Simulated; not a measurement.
Re: several calculations on one system

Part 1: Relaxation

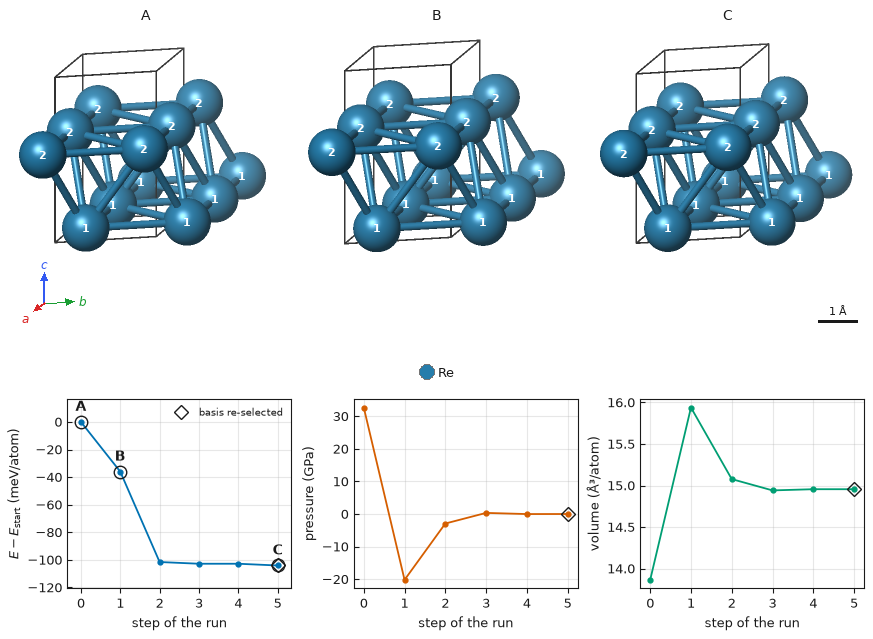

Frames of a relaxation of a crystal of Re (a generated structure, set up in P6_3/mmc), marked on the history of the run. A ball-and-stick model of the cell of the calculation, repeated 3 × 2 × 1 with one cell outlined, seen slightly off an axis.

Case: cell and atoms relaxed from a first guess.

Computed with DFT, PBE, PAW with the program's default frozen-core files, scalar-relativistic.

Input
```yaml
crystal:
  lattice:
    - [2.7037219021, 0.0, 0.0]
    - [-1.351860951, 2.341491852, 0.0]
    - [0.0, 0.0, 4.3800294813]
  atoms:
    - { symbol: Re, position: [0.3333333333, 0.6666666667, 0.25] }
    - { symbol: Re, position: [0.6666666667, 0.3333333333, 0.75] }
kpoints:
  mp_grid: { grid: [14, 14, 8] }
scf:
  occupations: { method: fermi_dirac, width: 0.08 }
hamiltonian:
  xc: pbe
  pseudopotentials: { kind: paw }
output:
  forces: true
  stress: true
relax:
  f_tol: 0.005
  max_steps: 80
  cell: {}
```

Launched with:
```bash
dft run input.yaml --threads 1 --pin off --max-ram 2048MiB --backend cpu --events-out ev --progress --plain --runs-dir out
```

Q: What happens along the run?

A: No atom moves by more than 0.005 Å relative to the cell. Cell: a = b 2.704 → 2.775 Å (+2.6 %), c 4.380 → 4.486 Å (+2.4 %). Volume +7.9 %. Among the contacts that change: Re1–Re1 2.704 → 2.775 Å, Re1–Re2 2.689 → 2.756 Å. The space group stays P6_3/mmc (No. 194). After 4 accepted moves (5 points after the start) the energy has fallen by 104 meV per atom. All forces vanish by symmetry, so only the cell relaxes. The pressure goes from 32.68 to 0.01 GPa. The SCF was repeated once at an unchanged geometry on a basis and grid sized afresh for the cell, which shifted the energy by 1.3 meV per atom at most. The run took 17 s on 1 thread of Arm Neoverse V1 (shared host), peak memory 0.33 GiB. Energy changes below include the shifts from bases selected anew. From step 0 to 1: volume +15.0 %, energy −36.1 meV per atom. From step 1 to 5: volume −6.2 %, energy −68.0 meV per atom.

```
step  E − E(0), meV/atom  pressure, GPa  volume, Å³/atom                      note
   0                0.00          32.68           13.864                          
   1              -36.06         -20.20           15.939                          
   2             -101.54          -2.91           15.077                          
   3             -102.79           0.35           14.941                          
   4             -102.79           0.00           14.956                          
   5             -104.06           0.01           14.956  same geometry, new basis
```

Part 2: A change

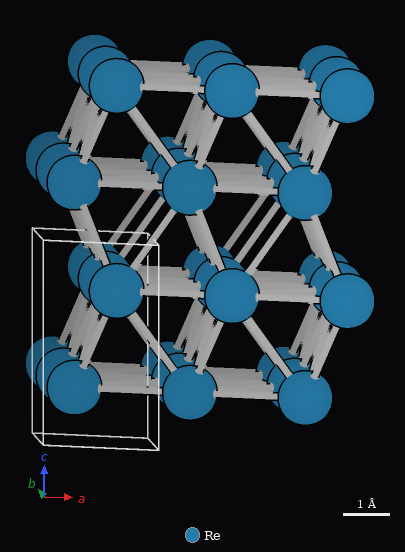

The starting point is a crystal of Re (a generated structure, set up in P6_3/mmc). The picture is a ball-and-stick view of the cell of the calculation, repeated 3 × 3 × 2 with one cell outlined, seen from a free direction.

The calculation used an electronic-structure code, DFT, PBE, all-electron PAW with datasets made for the crystal, scalar-relativistic. Set-up: plane-wave cutoff 260 eV; k-point mesh 14 × 14 × 8; occupations fermi dirac; smearing width 0.08 eV; no spin polarisation.

Change: All lengths are scaled by +1.6 % (volume +5.0 %), the atoms keeping their fractional coordinates. No relaxation follows.

Input
```yaml
crystal:
  lattice:
    - [2.8202692608, 0.0, 0.0]
    - [-1.4101346304, 2.4424248254, 0.0]
    - [0.0, 0.0, 4.559431523]
  atoms:
    - { symbol: Re, position: [0.3333333333, 0.6666666667, 0.25] }
    - { symbol: Re, position: [0.6666666667, 0.3333333333, 0.75] }
kpoints:
  mp_grid: { grid: [14, 14, 8] }
scf:
  occupations: { method: fermi_dirac, width: 0.08 }
hamiltonian:
  xc: pbe
  pseudopotentials: { kind: all_electron, datasets: crystal }
output:
  forces: true
  stress: true
  eigenvalues: true
  efg: { contact_densities: true }
```

Run as
```bash
dft run input.yaml --threads 1 --pin off --max-ram 2048MiB --backend cpu --events-out ev --progress --plain --runs-dir out
```

### What does the calculation give for the changed structure?

Near-neighbour distances before and after: Re–Re 2.775 → 2.820 Å, Re–Re 2.756 → 2.802 Å. The space group stays P6_3/mmc (No. 194). The energy rises by 38.8 meV per atom. The pressure goes from 0.1 to −15.8 GPa. The principal stresses (compression positive) are −15.9 GPa along c and −15.8 GPa across it. All forces vanish by symmetry.

Drawn alike, the variant:

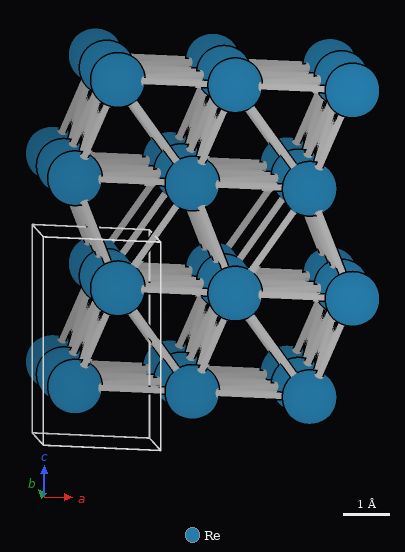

Part 3: A change

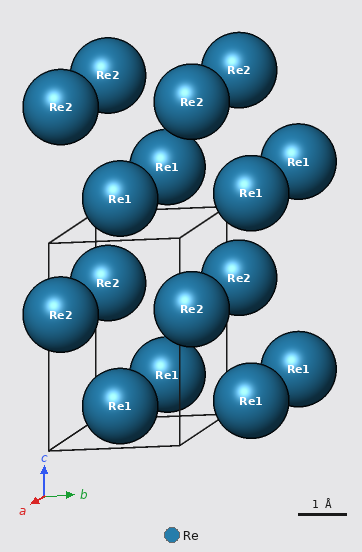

The starting point is solid Re (a generated structure, set up in P6_3/mmc). A spheres-only model of the cell of the calculation, repeated 2 × 2 × 2 with one cell outlined, seen slightly off an axis.

The calculation used an electronic-structure code, DFT, PBE, PAW with the program's default frozen-core files, scalar-relativistic. (plane-wave cutoff 420 eV; k-point mesh 14 × 14 × 8; occupations fermi dirac; smearing width 0.08 eV; no spin polarisation)

The variant: All lengths are scaled by +1.6 % (volume +5.0 %), the atoms keeping their fractional coordinates. No relaxation follows.

The input:
```yaml
crystal:
  lattice:
    - [2.8202692608, 0.0, 0.0]
    - [-1.4101346304, 2.4424248254, 0.0]
    - [0.0, 0.0, 4.559431523]
  atoms:
    - { symbol: Re, position: [0.3333333333, 0.6666666667, 0.25] }
    - { symbol: Re, position: [0.6666666667, 0.3333333333, 0.75] }
kpoints:
  mp_grid: { grid: [14, 14, 8] }
scf:
  occupations: { method: fermi_dirac, width: 0.08 }
hamiltonian:
  xc: pbe
  pseudopotentials: { kind: paw }
output:
  forces: true
  stress: true
  eigenvalues: true
  efg: { contact_densities: true }
```

Run as
```bash
dft run input.yaml --threads 1 --pin off --max-ram 2048MiB --backend cpu --events-out ev --progress --plain --runs-dir out
```

**What does the calculation give for the changed structure?**

Some distances before and after: Re–Re 2.775 → 2.820 Å, Re–Re 2.756 → 2.802 Å. The space group stays P6_3/mmc (No. 194). It costs 39.4 meV per atom. The pressure goes from 0.0 to −15.9 GPa. The principal stresses (compression positive) are −16.1 GPa along c and −15.9 GPa across it. All forces vanish by symmetry.

Drawn alike, the variant:

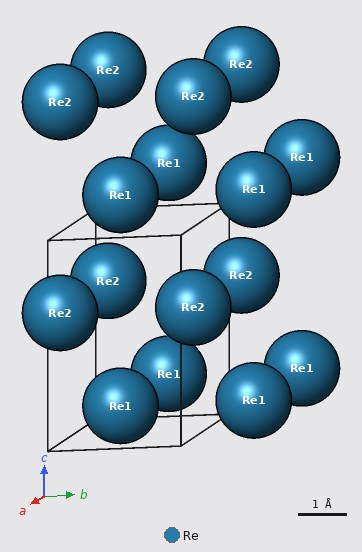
